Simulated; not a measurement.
# Run report: PtS2, band-structure calculation

- system: PtS2 (P-1, 3 atoms in the cell)
- method: DFT, r2SCAN, plane waves, PAW, no spin polarisation

The structure was built on a prototype by a generator. The geometry comes from this level: r2scan-rvv10 (a point of a series of strains). It belongs to a series of runs on one base structure; here: shear_xy strain -5.2%. Figures and captions count atoms from 1; the log counts them from 0 in places.

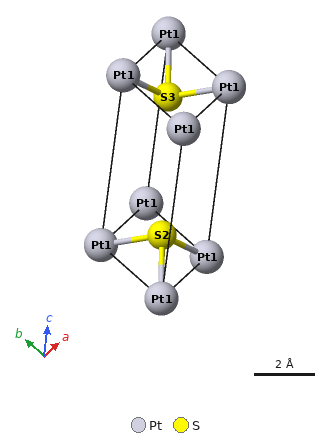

The input geometry (ball-and-stick view of the reduced cell, seen at an oblique angle; atoms are numbered from 1 in the order of the input).

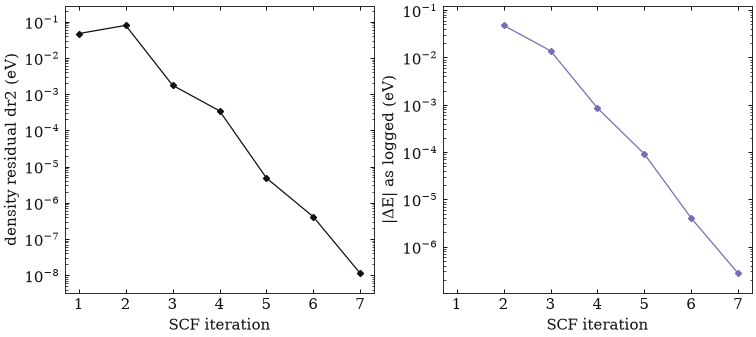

Convergence of the self-consistent field: density residual dr2 and size of the energy change against the SCF iteration. The residual falls almost steadily, with no more than small rises.

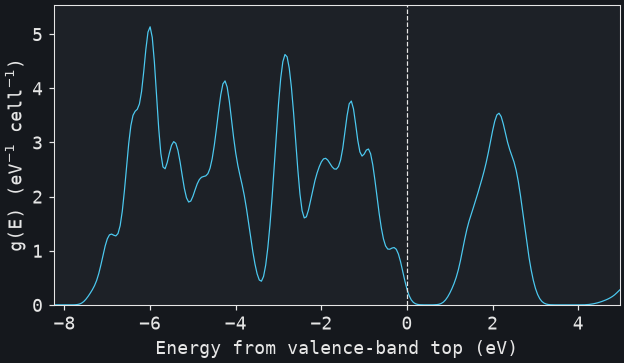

Density of states (the curve is built from the levels of the k mesh with Gaussians 0.3 eV wide, which also blur the band edges), with energies from the valence-band top. There is a gap of 0.97 eV on the k-point mesh. Small ripples come from the finite k-point mesh.

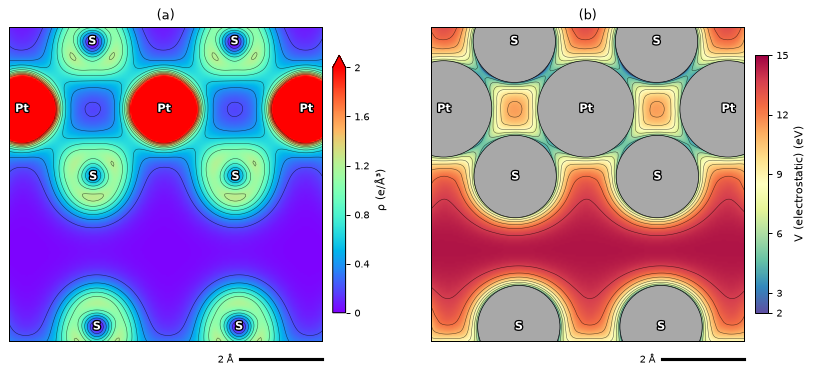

(a) valence charge density (pseudo); (b) electrostatic potential (local pseudopotential plus Hartree) felt by an electron on the (011̄) plane of the conventional cell. Grey discs, where drawn, cover atomic cores. The section cuts through Pt and S sites. Pt–S (2.39 Å): ρ at the midpoint is about 0.67 e/Å³. Away from the nuclei the density in this plane falls to 0.009 e/Å³ at its lowest. Outside the cores the potential energy rises away from the atoms and is highest about 2.3 Å from the nearest atoms; outside the discs it spans about 12 eV, and its zero is arbitrary. The plotted fields are those of the smooth pseudo-waves, so they aren't physical inside the PAW spheres.

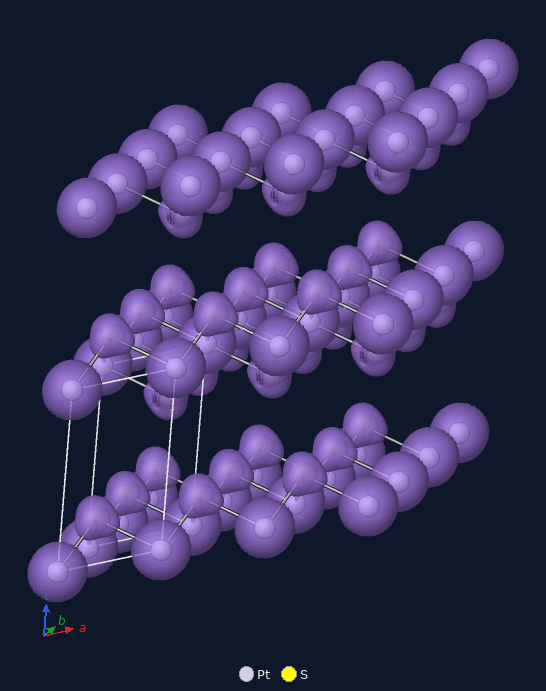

Isosurface of the valence charge density (pseudo) at 1 e/Å³ (purple), seen slightly off an axis. Sticks mark near contacts. The outline is the cell set on symmetry axes. At this value the density breaks into separate islands; it holds about 55 % of the electrons treated as valence (semicore included). It is pinched off along the Pt–S (2.37 Å) contacts. On the grid the lowest density along these lines, outside the cores, is 0.69 e/Å³ (Pt–S, 2.37 Å).

These pictures come from the run below.

**Input**
```yaml
crystal:
  lattice:
    - [1.7377019866, 0.9723849589, 5.5230462181]
    - [-1.7911838198, 1.0650182113, 5.5230462181]
    - [0.0534818332, -2.0374031703, 5.5230462181]
  atoms:
    - { symbol: Pt, position: [0.0, 0.0, 0.0] }
    - { symbol: S, position: [0.2482469257, 0.2678508691, 0.2585819514] }
    - { symbol: S, position: [0.7517530743, 0.7321491309, 0.7414180486] }
kpoints:
  mp_grid: { grid: [8, 8, 8] }
  band_path:
    path:
      - [0.0, 0.0, 0.0]
      - [0.5, 0.5, 0.5]
      - [0.8106532132, 0.1893467868, 0.5]
      - [0.5, -0.1893467868, 0.1893467868]
      - [0.5, 0.0, 0.0]
      - [0.3446733934, -0.3446733934, 0.0]
      - [0.6553266066, 0.0, 0.3446733934]
      - [0.5, 0.0, 0.5]
      - [0.25, 0.25, -0.5]
      - [0.34375, 0.169271, 0.171875]
      - [0.234375, -0.007812, -0.252604]
    npoints: 1
hamiltonian:
  xc: r2scan
scf:
  occupations: { method: fixed }
  n_extra_bands: 4
output:
  forces: true
  stress: true
  eigenvalues: true
  write_density: true
  write_potential: true
  elf: true
  volumetric_format: npy
```

Command:
```bash
dft run input.yaml --threads 4 --pin off --max-ram 3686MiB --backend cpu --events-out ev --progress --plain --runs-dir out
```

**The program's output**
```
basis.fft_grid_basis auto: the FFT boxes are laid along the combinations [[1, -1, 0], [1, 0, 0], [-1, 0, 1]] of the cell's own vectors, 3.530, 5.871 and 3.449 Å long. The dense box has 27×45×27 points. Along the cell's own vectors, as sized, it would have 45×45×45, 2.78 times as many. basis.fft_grid_basis: typed keeps the cell's own vectors: state it where this run's energies or levels are differenced outside the engine with another run's, or held beside a run that keeps those vectors. Those combinations have planes normal to reciprocal vector 3, as the cell's own vectors have. Each planar average written beside output.write_density, output.write_potential has a row for each plane of the box: 27. The volumetric files lie along those combinations, not along the cell's own vectors: a cube or XSF file states them, and fields.json those of NumPy files.
scf.n_extra_bands = 4 over 15 filled bands (N_el = 30.0): the run solves 19 bands
Engine: dft, x86_64-unknown-linux-gnu
Pseudopotentials: kind: paw
Pseudopotential: Pt, paw, valence charge 18, recommended cutoff 500 eV (meta_gga), Pt.paw
Pseudopotential: S, paw, valence charge 6, recommended cutoff 500 eV (meta_gga), S.paw
Functional definition: r2SCAN
  parameter k0 = 0.174
  parameter k1 = 0.065
  parameter a1 = 4.9479
  exchange = r2scan_x(k0 = k0, k1 = k1, a1 = a1)
  correlation = r2scan_c
Crystal: 3 atoms, lattice volume = 59.523 Å³
Basis set: ecut = 500 eV, 1525 PW (Γ), FFT grids on a1−a2, a1, −a1+a3, exchange–correlation on 108×180×108 points (64 copies of the dense FFT grid, shifted against one another)
Bands: 19, of which v1, the nominal top of the filled ones, is band 15 counted from 1 (14 counted from 0)
Symmetry: 2 space group operations
Space group: P-1 (ITA 2), of the structure as read, at distance tolerance 3.9e-5 Å
k-points: 260 of 512
Non-local potential: Pt, projectors of the file, l = 0: 3, l = 1: 2, l = 2: 2, l = 3: 1
Non-local potential: S, projectors of the file, l = 0: 2, l = 1: 2, l = 2: 2
PAW form: soft (Blöchl's): semilocal exchange-correlation on the pseudo side does not see the compensation charge
PAW frozen core: Pt, regenerated for the run's functional (the file was generated under x = pbe(κ = 0.804, μ = 0.2195149727645171), c = pbe(β = 0.06672455060314922))
PAW frozen core: S, regenerated for the run's functional (the file was generated under x = pbe(κ = 0.804, μ = 0.2195149727645171), c = pbe(β = 0.06672455060314922))
PAW one-centre angular grid: Pt, 590 points (default); XC on 160 Gauss nodes
PAW one-centre angular grid: S, 302 points (default); XC on 160 Gauss nodes
Initial density: superposition of atomic densities (neutral atoms: chi_scale 0, normalization atom), corrected by the library's trained network
Initial wavefunctions: pseudopotential atomic-orbital guess
Functional: x = r2scan, c = r2scan; τ floored in thin density (d = 2e-4 eV/Å³)
SCF iter   1: F=—  HF=-14349.687887 eV  |F-HF|=—  |Δ(HF+E_count)|=         —  Δρ=8.64e-3  dr2=4.69e-2  dr2_τ=8.81e-2  ethr=1.77e-3  ⟨swp⟩=5.0  Hψ=22033  notcnv=0  defer=520
preconditioner: auto → none  [insulator: Δε(μ)=0.896 eV  Ē_g=10.133 eV  n_scr=16 (ndim 8)  ℏωp=22.6 eV  f_vac=0.052  ε∞_Penn≈6.0]
SCF iter   2: F=—  HF=-14349.735513 eV  |F-HF|=—  |Δ(HF+E_count)|=   4.76e-2  Δρ=9.50e-3  dr2=7.89e-2  dr2_τ=1.04e-2  ethr=1.56e-4  ⟨swp⟩=3.2  Hψ=10599  notcnv=0  defer=520
SCF iter   3: F=—  HF=-14349.721731 eV  |F-HF|=—  |Δ(HF+E_count)|=   1.38e-2  Δρ=3.05e-3  dr2=1.75e-3  dr2_τ=1.86e-4  ethr=1.56e-4  ⟨swp⟩=2.2  Hψ=7305  notcnv=0  defer=520
SCF iter   4: F=—  HF=-14349.722579 eV  |F-HF|=—  |Δ(HF+E_count)|=   8.48e-4  Δρ=5.32e-4  dr2=3.44e-4  dr2_τ=1.83e-5  ethr=5.85e-6  ⟨swp⟩=2.1  Hψ=8544  notcnv=0  defer=520
SCF iter   5: F=—  HF=-14349.722489 eV  |F-HF|=—  |Δ(HF+E_count)|=   9.08e-5  Δρ=1.14e-4  dr2=4.82e-6  dr2_τ=8.43e-7  ethr=1.15e-6  ⟨swp⟩=2.0  Hψ=7280  notcnv=0  defer=520
SCF iter   6: F=—  HF=-14349.722485 eV  |F-HF|=—  |Δ(HF+E_count)|=   3.99e-6  Δρ=3.78e-5  dr2=4.08e-7  dr2_τ=3.49e-8  ethr=1.61e-8  ⟨swp⟩=2.4  Hψ=7885  notcnv=0  defer=25
SCF iter   7: F=-14349.722485 eV  HF=-14349.722485 eV  |F-HF|=2.67e-10  |Δ(HF+E_count)|=   2.72e-7  Δρ=5.52e-6  dr2=1.12e-8  dr2_τ=4.48e-9  ethr=3.33e-10  ⟨swp⟩=11.4  Hψ=40891  notcnv=0
SCF 1 converged in 7 iterations: F = -14349.722485 eV  dr2 = 1.12e-8
  greatest PAW one-centre occupation: 1.000 electrons in one spin orbital (limit 2), on the Pt atom at site 0 (counted from 0), in its partial waves of l = 0
NSCF: frozen V_eff on 11 k-points
SCF converged after 7 iterations
Free energy (F): -14349.722485 eV
Harris-Foulkes:  -14349.722485 eV  (|F-HF|=2.67e-10)
Internal energy: -14349.722485 eV  (E = F + TS)
E sigma→0 (E₀):  -14349.722485 eV
Fermi energy:    9.157160 eV
--- Per-component energies (eV) ---
  E_band       = -379.415265
  E_kinetic    = 849.516980
  E_local      = -3425.683149  (includes V_loc(G=0)·N_el)
  E_nonlocal   = 256.722120
  E_hartree    = 1371.350945
  E_xc         = -433.335879
  E_vxc        = -526.388828  (∫ρ·V_xc dr)
  E_paw        = -10697.922587  (= ΣΔE_a)
  E_vpaw       = -306.803803  (= ΣTr[D̂ρ^β])
  E_aug_tail   = 0.000154  (compensation charges beyond the density's cutoff)
  E_vtau       = 30.514270  (kinetic-family band-sum trace: ∫τ·v_τ [+ j·A + Jᵃ·Aᵃ] dr)
  E_ewald      = -2269.920041
  E_core_change = -0.451028  (= ΣΔE_core)
  E_smearing   = -0.000000  (= −TS)
  E_closure    = 0.000000  (closes the sum)
  Σ components = -14349.722485   (vs F -14349.722485, Δ=0.00e0)
--- Forces (eV/Å), atoms counted from 1 ---
  atom   1  Pt     0.00000000     0.00000000     0.00000000
  atom   2  S      0.00166371    -0.00047385     0.04397343
  atom   3  S     -0.00166371     0.00047385    -0.04397343
  max |Σ_I F_I| component: 0.00e0 eV/Å
--- Stress (GPa, compression-positive) ---
        1.114266       3.225779      -0.101934
        3.225779       1.154203      -0.006332
       -0.101933      -0.006332       1.090601
  P = ⅓ Tr σ = 1.1197 GPa (11.197 kbar)
--- Band table (eV; the first three rows and the last of 260) ---
  k-point 0: bands = ["-92.1098", "-45.7383", "-45.6903", "-45.6261", "-6.2697", "-3.6644", "2.5270", "2.6728", "2.8634", "5.3454", "5.5996", "7.3848", "8.1555", "8.5099", "8.9639", "11.9016", "11.9384", "14.9078", "15.2782"]
  k-point 1: bands = ["-92.1097", "-45.7399", "-45.6934", "-45.6257", "-6.0599", "-3.7353", "2.6907", "2.8594", "2.9263", "5.1221", "5.3764", "6.9657", "8.1688", "8.4837", "9.0012", "11.1422", "11.6544", "15.6700", "16.0296"]
  k-point 2: bands = ["-92.1095", "-45.7441", "-45.7005", "-45.6248", "-5.4937", "-3.8948", "2.8499", "3.1396", "3.5497", "4.2194", "5.1943", "6.4191", "7.7788", "8.2709", "8.5261", "10.7160", "11.3977", "15.4704", "17.1218"]
  k-point 259: bands = ["-92.1098", "-45.7383", "-45.6903", "-45.6261", "-6.0851", "-4.0792", "2.6885", "2.8774", "3.4390", "5.3520", "5.6041", "6.9205", "8.0162", "8.0199", "8.4111", "12.0515", "12.0878", "15.3096", "16.8307"]
```

**File v_z.tsv**
```
# z_ang	v_es[eV]	v_tot[eV]
# format = dft-planar-average/11
# xc	r2scan
# density_cutoff_ev	2000
# datasets	Pt=:simpson_from_first_knot:soft:shift=0	S=:simpson_from_first_knot:soft:shift=0
# lattice	1.737701987	0.972384959	5.523046218
# lattice	-1.791183820	1.065018211	5.523046218
# lattice	0.053481833	-2.037403170	5.523046218
# sites	3
# site	78	0.000000000	0.000000000	0.000000000
# site	16	-0.034561530	-0.000178057	4.278592042
# site	16	0.034561530	0.000178057	12.290546612
0.000000	1.013017e0	-1.203909e1
0.218041	1.005930e0	-1.198917e1
0.436081	1.081465e0	-1.174395e1
0.654122	1.429214e0	-1.109021e1
0.872163	2.140713e0	-9.938710e0
1.090203	3.161312e0	-8.425670e0
1.308244	4.343179e0	-6.785754e0
1.526284	5.504972e0	-5.219588e0
1.744325	6.491972e0	-3.827429e0
1.962366	7.248675e0	-2.676015e0
2.180406	7.867643e0	-1.761489e0
2.398447	8.475645e0	-9.424662e-1
2.616488	9.055460e0	-2.149279e-1
2.834528	9.430121e0	2.110909e-1
3.052569	9.430121e0	2.110909e-1
3.270609	9.055460e0	-2.149279e-1
3.488650	8.475645e0	-9.424662e-1
3.706691	7.867643e0	-1.761489e0
3.924731	7.248675e0	-2.676015e0
4.142772	6.491972e0	-3.827429e0
4.360813	5.504972e0	-5.219588e0
4.578853	4.343179e0	-6.785754e0
4.796894	3.161312e0	-8.425670e0
5.014935	2.140713e0	-9.938710e0
5.232975	1.429214e0	-1.109021e1
5.451016	1.081465e0	-1.174395e1
5.669056	1.005930e0	-1.198917e1
```

**Summary**

| quantity | value |
| --- | --- |
| outcome | converged |
| space group (tolerance 0.01 Å) | P-1 (2) |
| electrons treated | 30 |
| free energy | −14349.7225 eV |
| Fermi energy | 9.157 eV |
| gap on the k-point mesh | 0.97 eV |
| pressure | 1.12 GPa |
| largest force (length of the vector) | 0.044 eV/Å |
| hardware | 4 threads of an x86-64 CPU, shared host |
| wall time | 7.7 s (CPU time 27 s) |
| peak memory | 0.76 GiB |

**Remarks**

Spin–orbit coupling is left out, which matters for Pt.
